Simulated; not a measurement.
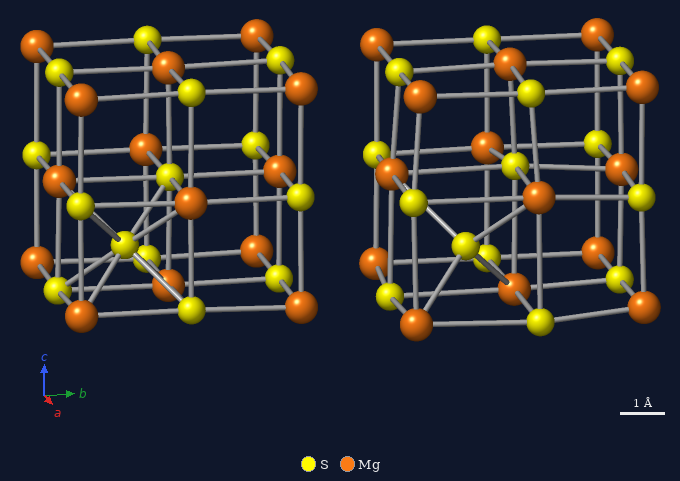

Two geometries of a defect cell of composition S33Mg32 (cell charge +1), drawn at one scale. One is the start of a relaxation, the other its converged end. Style: ball-and-stick. Shown: the atoms within 5.0 Å of the atom that moves most (axes of the cell of the calculation (origin shifted)), slightly off an axis.

All numbers below come from DFT, PBEsol, PAW, plane waves. Set-up: plane-wave cutoff 420 eV; k-point mesh 1 × 1 × 1; mesh shifted by (0.25, 0.25, 0.25); collinear spin; atoms relaxed in a fixed cell; force threshold 0.03 eV/Å; at most 80 steps.

### Which of the two is the end point?

The right one is the relaxed one. Over 5 geometry steps the energy falls by 3.578 eV per cell of the calculation. The largest force component goes from 2.1 to 0.011 eV/Å. The largest move is that of an S atom, 0.35 Å roughly along [−1 1 1]. By element the largest moves are S 0.35 Å, Mg 0.27 Å. The cell doesn't change. Near-neighbour distances that change, for instance: Mg–S 2.551 → 2.955 Å, Mg–S 2.580 → 2.955 Å, S–S 2.208 → 2.571 Å, Mg–S 2.557 → 2.916 Å. Bond angles that change, for instance: Mg–S–Mg 89.4° → 97.7°, Mg–S–Mg 90.2° → 97.8°, Mg–S–Mg 90.7° → 97.0°. Cost: 8.6 s on 1 × NVIDIA GB300 Max-Q with 8 threads of Arm Neoverse-V2, peak memory 1.9 GiB.

Limits of the set-up: the cell is charged, on a uniform background, and energies carry no finite-size correction.
